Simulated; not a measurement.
System: BaCeO3, space group Pm-3m, 5 atoms in the cell, perovskite type.

Space group Pm-3m (No. 221). a = 4.377 Å, b = 4.377 Å, c = 4.377 Å, α = 90.00°, β = 90.00°, γ = 90.00°
```
atom  site  symmetry       x       y       z
  Ba    1a      m-3m  0.0000  0.0000  0.0000
  Ce    1b      m-3m  0.5000  0.5000  0.5000
   O    3c    4/mm.m  0.0000  0.5000  0.5000
```

DFT PBE0 form with exact-exchange fraction from the inverse dielectric constant, scalar-relativistic, plane waves, PAW, no spin polarisation, 4×4×4 k mesh, 420 eV cutoff.

What does the calculation give for the electronic structure?

There is a gap; over the k points computed it is 4.48 eV. By projected weight, the top eV of the valence band is O (85 %) and Ce (15 %); the bottom eV of the conduction band is Ce almost alone. The upper group of valence states starts about 3.9 eV under the valence-band top (which lies at −2.2 eV on this axis), with a gap beneath it; it holds about 18 electrons a cell. The tallest peak in the window is at 2.4 eV; by projected weight it is Ce almost alone.

The cell is at 5 GPa in this functional.

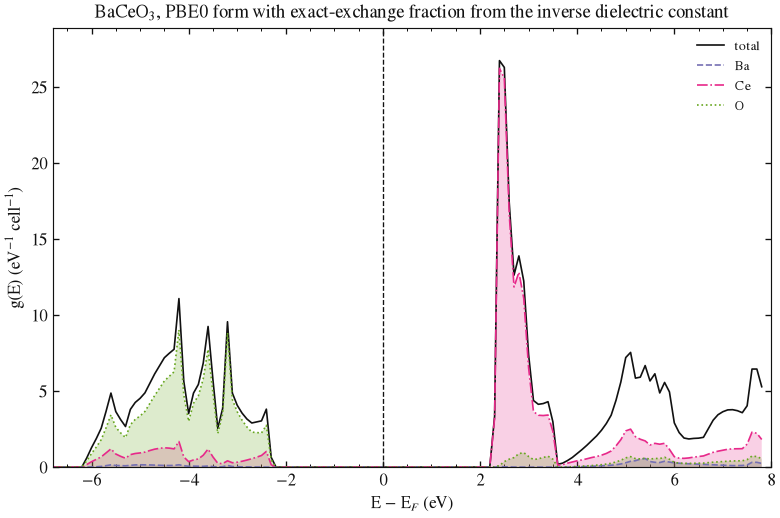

Density of states. Energies are counted from the Fermi level. The partial curves are projected on Löwdin-orthogonalised atomic shells.

Time and hardware: the run behind this (5 atoms in its input) took 16 s of wall time on 8 threads of Arm Neoverse V2, with a peak memory of 1.8 GiB. Command: `dft run input.yaml --threads 8 --pin off --max-ram 12288MiB --backend cpu --events-out ev --progress --plain --runs-dir out`. The host was shared, and the program was a development build.
